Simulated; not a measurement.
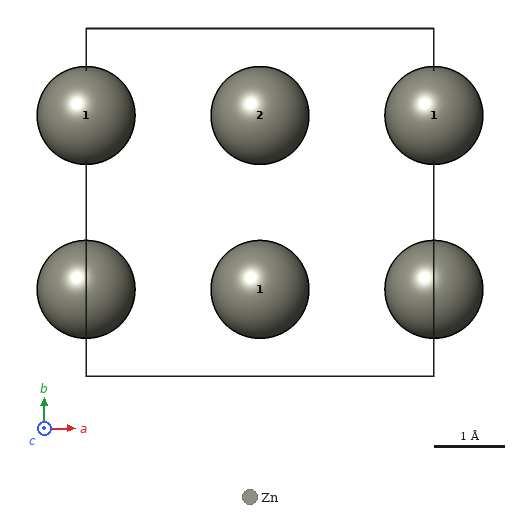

*The starting structure (spheres-only view of the cell 2 times as large as that of the calculation, set on its symmetry axes, along the c axis; atoms are numbered from 1 in the order of the input).*

**Geometry relaxation, with input and output: Zn**

System: Zn (I4₁/amd, 2 atoms in the cell).
Method: DFT, PBE, all-electron LAPW, scalar-relativistic, no spin polarisation.

It belongs to a series of runs on one base structure; here: beta_tin relaxed under pressure, LAPW. Figures and captions count atoms from 1; the log counts them from 0 in places.

## Input
```yaml
crystal:
  lattice:
    - [-2.5058055098, 2.5058055098, 1.2469907518]
    - [2.5058055098, -2.5058055098, 1.2469907518]
    - [2.5058055098, 2.5058055098, -1.2469907518]
  atoms:
    - { symbol: Zn, position: [-0.375, -0.125, -0.25] }
    - { symbol: Zn, position: [0.375, 0.125, 0.25] }
kpoints:
  mp_grid: { grid: [17, 17, 17] }
scf:
  occupations: { method: fermi_dirac, width: 0.1 }
hamiltonian:
  xc: pbe
  pseudopotentials: { kind: all_electron, lapw: { basis_error: 0.0005 } }
output:
  forces: true
  stress: true
  eigenvalues: true
relax:
  f_tol: 0.005
  max_steps: 12
  cell: { p_target: 6.7, stress_tol: 0.03 }
```

Machine: 1 thread of Arm Neoverse V1, 24 GiB of memory available, shared host.

Launch command:
```bash
dft run input.yaml --threads 1 --pin off --max-ram 3584MiB --backend cpu --events-out ev --progress --plain --runs-dir out
```

## What the program printed
```
The last accepted step is kept in [file] (removed where the run ends without a failure and the disk answers)
LAPW: plane waves up to 9.718 Å⁻¹, error target 5.0e-4 eV per atom; small_component_spin mean_spin; Zn in spheres of 1.210 Å, 20 of its electrons in bands, Dirac shells [] (how accurate: hamiltonian.pseudopotentials.lapw.basis_error, Limitations)
Engine: dft, aarch64-unknown-linux-gnu
Pseudopotentials: kind: all_electron
Pseudopotential: Zn, LAPW, valence charge 20, lapw/all_electron/scalar/gaussian/Zn, Koelling and Harmon's equation, gaussian nucleus
Functional definition: PBE
  parameter kappa = 0.804
  parameter beta = 0.06672455060314922
  exchange = pbe_x(kappa = kappa, mu = beta*pi^2/3)
  correlation = pbe_c(beta = beta)
Crystal: 2 atoms, lattice volume = 31.320 Å³
Basis set: ecut = 359.80311171748883 eV, 475 PW (Γ), FFT grids on a1+a2, a2, a3, exchange–correlation at level 2
Bands: 24, of which v1, the nominal top of the filled ones, is band 20 counted from 1 (19 counted from 0)
Symmetry: 16 space group operations
Space group: I41/amd (ITA 141), of the structure as read, at distance tolerance 3.2e-5 Å
k-points: 405 of 4913
Non-local potential: Zn, projectors of the file, none
Initial density: superposition of atomic densities (chi_scale 0.1, normalization cell)
Initial wavefunctions: plane waves of lowest kinetic energy (no species holds an atomic orbital)
Functional: x = pbe(κ = 0.804, μ = 0.2195149727645171), c = pbe(β = 0.06672455060314922)
iter 1 solved again at ethr=2.91e-4 eV; its pass at ethr=1.00e-1 eV (dr2=1.16e-1 eV) is discarded
SCF iter   1: F=—  HF=-97745.838413 eV  |F-HF|=—  |Δ(HF+E_count)|=         —  Δρ=2.17e-2  dr2=1.17e-1  ethr=2.91e-4  ⟨swp⟩=2.7  Hψ=62491  notcnv=0
preconditioner: auto → Kerker (q_TF=auto, 2.842 Å⁻¹)  [metal: Δε(μ)=0.013 eV  Ē_g=12.114 eV  σ=0.100 eV  W_gap=0.03  n_scr=16 (ndim 8)  ℏωp=32.5 eV  f_vac=0.000  D(μ)=0.68/eV (n_scr^D=4)]
SCF iter   2: F=—  HF=-97745.726103 eV  |F-HF|=—  |Δ(HF+E_count)|=   1.12e-1  Δρ=7.31e-3  dr2=1.61e-2  ethr=2.91e-4  ⟨swp⟩=3.0  Hψ=30937  notcnv=0
SCF iter   3: F=—  HF=-97745.632077 eV  |F-HF|=—  |Δ(HF+E_count)|=   9.40e-2  Δρ=9.50e-3  dr2=2.63e-2  ethr=4.02e-5  ⟨swp⟩=3.0  Hψ=30534  notcnv=0
SCF iter   4: F=—  HF=-97745.624485 eV  |F-HF|=—  |Δ(HF+E_count)|=   7.59e-3  Δρ=3.90e-3  dr2=5.31e-3  ethr=4.02e-5  ⟨swp⟩=2.0  Hψ=27342  notcnv=0
iter 5 solved again at ethr=1.85e-7 eV; its pass at ethr=1.33e-5 eV (dr2=7.41e-5 eV) is discarded
SCF iter   5: F=—  HF=-97745.625273 eV  |F-HF|=—  |Δ(HF+E_count)|=   7.88e-4  Δρ=5.73e-4  dr2=7.36e-5  ethr=1.85e-7  ⟨swp⟩=2.2  Hψ=47466  notcnv=0
SCF iter   6: F=—  HF=-97745.625258 eV  |F-HF|=—  |Δ(HF+E_count)|=   1.51e-5  Δρ=1.55e-4  dr2=7.71e-6  ethr=1.84e-7  ⟨swp⟩=3.0  Hψ=28083  notcnv=0
SCF iter   7: F=—  HF=-97745.625257 eV  |F-HF|=—  |Δ(HF+E_count)|=   3.94e-7  Δρ=2.88e-5  dr2=3.19e-7  ethr=1.93e-8  ⟨swp⟩=2.0  Hψ=27341  notcnv=0
SCF iter   8: F=-97745.625257 eV  HF=-97745.625257 eV  |F-HF|=1.65e-8  |Δ(HF+E_count)|=   2.22e-8  Δρ=5.43e-6  dr2=8.11e-9  ethr=7.98e-10  ⟨swp⟩=2.1  Hψ=27394  notcnv=0
SCF 1 converged in 8 iterations: F = -97745.625257 eV  dr2 = 8.11e-9
relax step   1: F+E_penalty+E_count = -97745.62525720 eV  Δ(F+E_penalty+E_count) = +0.000e0 eV  max|allowed force component| = 2.168e-19 eV/Å  Δτ_max = 0.0000 Å  P = +6.696 GPa  Ω = 31.320 Å³  (8 SCF iters, accepted)
Initial density: handed on by an earlier stage of this run
Initial wavefunctions: those handed on with the density
iter 1 solved again at ethr=1.87e-11 eV; its pass at ethr=1.00e-1 eV (dr2=7.49e-9 eV) is discarded
SCF iter   1: F=—  HF=-97745.625257 eV  |F-HF|=—  |Δ(HF+E_count)|=         —  Δρ=4.99e-6  dr2=7.47e-9  ethr=1.87e-11  ⟨swp⟩=5.7  Hψ=46860  notcnv=0
preconditioner: auto → Kerker (q_TF=auto, 2.842 Å⁻¹)  [metal: Δε(μ)=0.016 eV  Ē_g=12.773 eV  σ=0.100 eV  W_gap=0.04  n_scr=16 (ndim 8)  ℏωp=32.5 eV  f_vac=0.000  D(μ)=0.69/eV (n_scr^D=4)]
SCF iter   2: F=-97745.625257 eV  HF=-97745.625257 eV  |F-HF|=1.34e-8  |Δ(HF+E_count)|=   1.30e-9  Δρ=4.00e-6  dr2=5.26e-9  ethr=1.87e-11  ⟨swp⟩=2.7  Hψ=27913  notcnv=0
SCF 2 converged in 2 iterations: F = -97745.625257 eV  dr2 = 5.26e-9
relax step   2: F+E_penalty+E_count = -97745.62525721 eV  Δ(F+E_penalty+E_count) = -3.245e-9 eV  max|allowed force component| = 2.168e-19 eV/Å  Δτ_max = 0.0000 Å  P = +6.695 GPa  Ω = 31.320 Å³  stress off target by 5.93e-3 GPa  SCF on the basis re-selected at this cell (its energy is not comparable with the rows above)  (2 SCF iters)
```

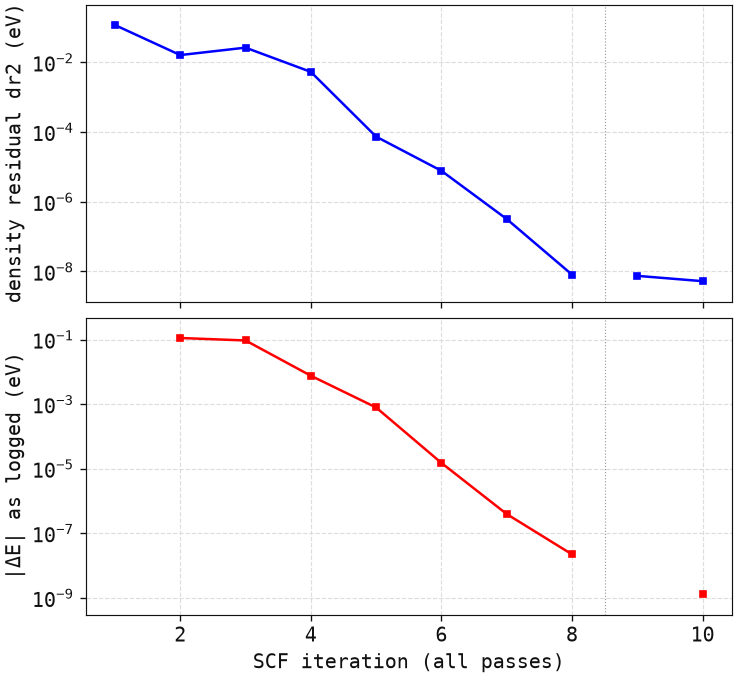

*Convergence of the self-consistent field: density residual dr2 and size of the energy change against the SCF iteration. The dotted lines part the SCF passes of the relaxation: geometry steps, rejected trials and re-solves on a re-selected basis.*

The passes take 8 and 2 iterations.

```
basis re-selected at this cell: Δ(F+E_penalty+E_count) = -3.245e-9 eV, ΔP = -0.001 GPa vs the last step (what re-selecting the basis moved, after the strain that the cell walked since its last selection, with what the two solves' SCF thresholds leave and, on support functions, any second-order correction that the steps lacked; it is no measure of the basis error at this ecutwfc). This SCF's stress stands 5.93e-3 GPa from its target on what of the cell is left free (relax.cell.stress_tol is 3.00e-2 GPa) and its largest allowed force component is 2.17e-19 eV/Å (relax.f_tol is 5.00e-3 eV/Å): within both
SCF converged after 2 iterations
Free energy (F): -97745.625257 eV
Harris-Foulkes:  -97745.625257 eV  (|F-HF|=1.34e-8)
Internal energy: -97745.602877 eV  (E = F + TS)
E sigma→0 (E₀):  -97745.614067 eV
Entropy (-TS):   -0.022380 eV (-11.190 meV/atom)
Fermi energy:    13.272572 eV
--- Per-component energies (eV) ---
  E_band       = -1108.844572
  E_kinetic    = 99548.274227
  E_xc         = -3900.414949
  E_electrostatic = -193393.462156  (all electrons and nuclei)
  E_smearing   = -0.022380  (= −TS)
  E_closure    = 0.000000  (closes the sum)
  E_atoms      = -97743.829811  (free atoms, spherical and without spin; not in F)
  Σ components = -97745.625257   (vs F -97745.625257, Δ=0.00e0)
  Basis errors (estimates in eV, not in F): energy 1.7e-4 per atom: plane waves 1.6e-4 (8.9e-5 summed), levels above the bands 5.4e-36, relativity 2.1e-8, radial functions 2.7e-6, core shells 2.0e-11; eigenvalues (radial functions only) 2.1e-7; not estimated: angular momenta, meshes, grids; target (lapw.basis_error) 5.0e-4; muffin-tin radii Zn 1.210 Å
--- Forces (eV/Å), atoms counted from 1 ---
  atom   1  Zn    -0.00000000    -0.00000000    -0.00000000
  atom   2  Zn     0.00000000     0.00000000     0.00000000
  max |Σ_I F_I| component: 1.36e-20 eV/Å
--- Stress (GPa, compression-positive) ---
        6.695505      -0.000000      -0.000000
       -0.000000       6.695505       0.000000
       -0.000000       0.000000       6.694067
  P = ⅓ Tr σ = 6.6950 GPa (66.950 kbar)
--- Band table (eV; the first three rows and the last of 405) ---
  k-point 0: bands = ["-113.2294", "-113.2249", "-67.3958", "-67.3958", "-67.3700", "-67.3700", "-67.3587", "-67.3583", "3.1648", "5.0299", "5.0519", "5.0902", "5.1923", "6.1849", "6.1849", "6.1952", "6.1952", "6.3167", "6.5556", "14.5210", "14.5210", "16.5484", "19.5491", "26.4834"]
  k-point 1: bands = ["-113.2293", "-113.2250", "-67.3956", "-67.3956", "-67.3702", "-67.3702", "-67.3586", "-67.3583", "3.2064", "5.0404", "5.0505", "5.0974", "5.1920", "6.1815", "6.1862", "6.1960", "6.1970", "6.3109", "6.5398", "13.9710", "14.5833", "16.9591", "19.7928", "25.9715"]
  k-point 2: bands = ["-113.2292", "-113.2251", "-67.3950", "-67.3949", "-67.3710", "-67.3709", "-67.3585", "-67.3582", "3.3303", "5.0427", "5.0748", "5.1189", "5.1921", "6.1695", "6.1897", "6.1973", "6.2022", "6.2948", "6.4964", "12.9400", "14.7683", "17.5471", "20.5497", "24.9594"]
  k-point 404: bands = ["-113.2272", "-113.2271", "-67.3983", "-67.3981", "-67.3680", "-67.3677", "-67.3585", "-67.3585", "4.8858", "4.8948", "5.2866", "5.2947", "5.9284", "5.9433", "6.2054", "6.2058", "6.2177", "6.2191", "9.2986", "9.8300", "10.3377", "10.8706", "28.2902", "28.2963"]
--- Relaxed structure (1 steps of the walk, 1 accepted, 1 SCFs on fresh bases) ---
  F+E_penalty+E_count = -97745.62525721 eV   max|allowed force component| = 2.168e-19 eV/Å   (the final SCF, on the basis selected at the relaxed cell)
  cell:  # Å, volume = 31.3197 Å³
    - [-2.5058055098, 2.5058055098, 1.2469907518]
    - [2.5058055098, -2.5058055098, 1.2469907518]
    - [2.5058055098, 2.5058055098, -1.2469907518]
  atoms:
    - { symbol: Zn, position: [-0.375, -0.125, -0.24999999999999997] }
    - { symbol: Zn, position: [0.375, 0.125, 0.24999999999999997] }
```

## Trajectory as extended XYZ (Å, eV, eV/Å), 2 frames, from step=1 to step=2
```
2
Lattice="-2.5058 2.5058 1.2470 2.5058 -2.5058 1.2470 2.5058 2.5058 -1.2470" Properties=species:S:1:pos:R:3:forces:R:3 step=1 energy=-97745.62526 pressure_GPa=6.70
Zn    0.0000   -1.2529   -0.3117    0.0000   0.0000   0.0000
Zn    0.0000    1.2529    0.3117    0.0000   0.0000   0.0000
2
Lattice="-2.5058 2.5058 1.2470 2.5058 -2.5058 1.2470 2.5058 2.5058 -1.2470" Properties=species:S:1:pos:R:3:forces:R:3 step=2 energy=-97745.62526 pressure_GPa=6.70
Zn    0.0000   -1.2529   -0.3117    0.0000   0.0000   0.0000
Zn    0.0000    1.2529    0.3117    0.0000   0.0000   0.0000
```

## Key numbers

| quantity | value |
| --- | --- |
| outcome | converged |
| space group (tolerance 0.01 Å) | I4₁/amd (141) |
| electrons in bands | 40 |
| free energy | −97745.6253 eV |
| Fermi energy | 13.273 eV |
| pressure | 6.70 GPa |
| final volume | 31.32 Å³ |
| largest force (length of the vector) at the end | under 0.001 eV/Å |
| final cell | a = 3.757 Å, b = 3.757 Å, c = 3.757 Å, α = 96.33°, β = 96.33°, γ = 141.23° |
| wall time | 2.6 min |
| peak memory | 1.1 GiB |

## Notes

The cell was relaxed to the target pressure of the input; what is minimised is then the enthalpy E + pV.
